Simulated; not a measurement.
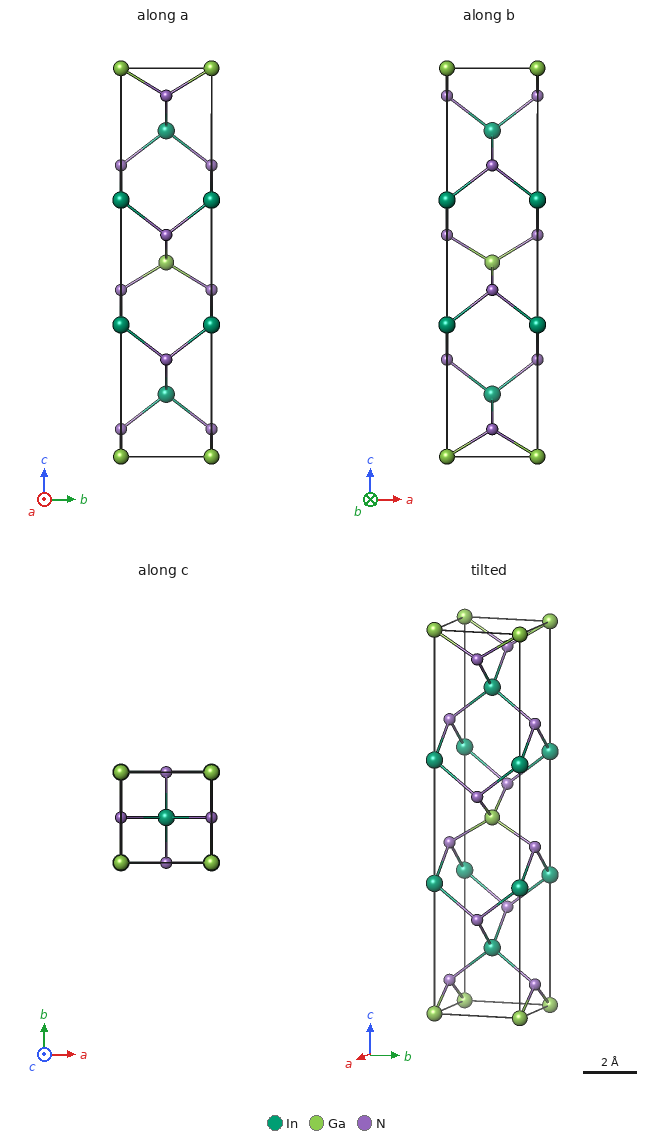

Figure: ball-and-stick view along the a axis, along the b axis, along the c axis and slightly off an axis. The conventional unit cell is outlined; an atom on or near a face, edge or corner is repeated at each equivalent position.

Lattice parameters: a = 3.4389 Å, b = 3.4389 Å, c = 14.7486 Å, α = 90.000°, β = 90.000°, γ = 90.000°.

> Convert the drawing into a CIF with its space group and independent sites, with free fractional coordinates to two decimals.

```cif
data_structure
_symmetry_space_group_name_H-M 'I -4 m 2'
_symmetry_Int_Tables_number 119
_cell_length_a 3.4389
_cell_length_b 3.4389
_cell_length_c 14.7486
_cell_angle_alpha 90.000
_cell_angle_beta 90.000
_cell_angle_gamma 90.000
_cell_volume 174.42
loop_
_atom_site_label
_atom_site_type_symbol
_atom_site_symmetry_multiplicity
_atom_site_Wyckoff_symbol
_atom_site_fract_x
_atom_site_fract_y
_atom_site_fract_z
_atom_site_occupancy
In1 In 4 e 0.50 0.50 0.16 1
Ga1 Ga 2 a 0.00 0.00 0.00 1
N1 N 2 c 0.00 0.50 0.25 1
N2 N 4 f 0.50 0.00 0.43 1
```

It goes back to a structure type filled with these elements by a generator (whether the compound takes this form wasn't checked). It was relaxed with the program, DFT PBE, scalar-relativistic, plane waves, PAW.

Timing: the PBE cell relaxation behind this (6 atoms in its input) needed 4.3 min on one thread of Arm Neoverse V2, with a peak memory of 0.97 GiB. Command: `dft run input.yaml --threads 1 --pin off --max-ram 2560MiB --backend cpu --events-out ev --progress --plain --runs-dir out`. The host was shared, and the program was a development build.
